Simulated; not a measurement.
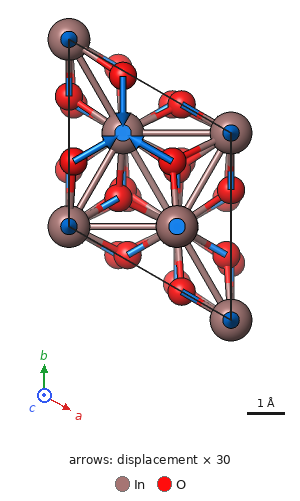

A relaxation of solid In$_{2}$O$_{3}$ (built on the corundum type). The starting structure is drawn; blue arrows show the displacements (the part carried along by the change of the cell is left out), 30 times their true length.

A ball-and-stick model of the conventional cell (3 times the calculation's cell), seen along the c axis. Lengths and directions refer to the drawn axes.

Theory: DFT, PBE, plane waves, PAW. Settings: plane-wave cutoff 420 eV; k-point mesh 6 × 6 × 6; occupations fermi dirac; smearing width 0.02 eV; no spin polarisation; cell and atoms relaxed; force threshold 0.005 eV/Å.

### What did the optimiser do to the structure, and how much energy did it gain?

The largest moves relative to the cell, 0.048 Å, are those of O atoms. Largest moves by element: O 0.048 Å, In 0.033 Å. The drawn cell changes as follows: a = b 5.164 → 5.576 Å (+8.0 %), c 14.047 → 14.756 Å (+5.0 %); the volume changes by +22.4 %. Among the contacts that change: In–In 3.043 → 3.296 Å, In–In 2.950 → 3.165 Å, In–O 1.997 → 2.156 Å, In–O 2.158 → 2.288 Å. Bond angles that change, for instance: In–O–In 119.4° → 116.5°. The space group stays R-3c (No. 167). Over 8 accepted moves (10 points after the start) the energy falls by 3.399 eV per cell of the calculation. Largest force component: 0.78 eV/Å at the start, 0.004 eV/Å at the end. The pressure goes from 51.71 to −0.01 GPa. The SCF was repeated twice at an unchanged geometry on a basis and grid sized afresh for the cell, which shifted the energy by 0.257 eV per cell of the calculation at most.

The PBE relaxation behind this (10 atoms in its input) took 33 s of wall time on 4 threads of Arm Neoverse V2, with a peak memory of 0.59 GiB. The command was `dft run input.yaml --threads 4 --pin off --max-ram 7372MiB --backend cpu --events-out ev --progress --plain --runs-dir out`. The host was shared, so the time is rough. The program was a development build.
